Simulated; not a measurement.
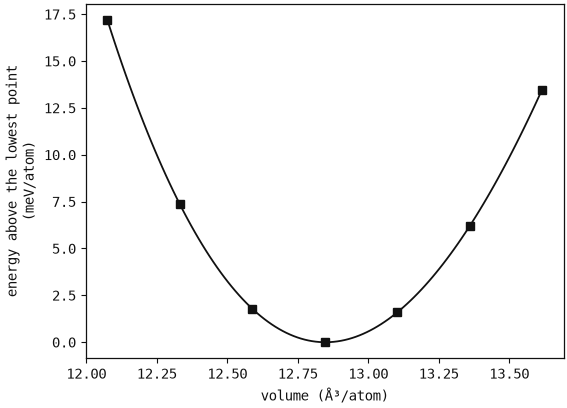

Calculation (development build): equation of state of a cubic crystal from periodic Kohn-Sham density functional theory without spin, third-order Birch-Murnaghan fit to the free energies; pressure corrected for the finite basis. Level: PBE.

- structure type: fluorite
- atoms in cell: 3
- space group number: 225
- lattice centring: face-centred primitive
- k mesh: 12×12×12
- occupation method: Fermi–Dirac
- occupation width: 0.06123 eV
- wave cutoff: 420 eV
- datasets: soft-1 PAW
- density tolerance: 1e−07 eV
- bands: 20
- density cutoff ratio: 4
- search for lower states: default

**Figure.** Energy above the lowest point against volume for CdO₂, space group Fm-3m (No. 225) (one of a set of cubic test structures, which need not be the stable phase).

A third-order Birch–Murnaghan fit gives V0 = 12.85 Å³/atom, B0 = 105 GPa and B′ = 4.7. The energy above the lowest point is 17.2 meV/atom at volume 12.07 Å³/atom and 13.5 meV/atom at 13.62 Å³/atom; the lowest computed point is at volume 12.85 Å³/atom (0.0 meV/atom), in a single well.

Keep in mind: cubic model structure, not the ambient form; modest k-mesh, values are not fully converged in k; no spin polarisation, a magnetic state may lie lower.
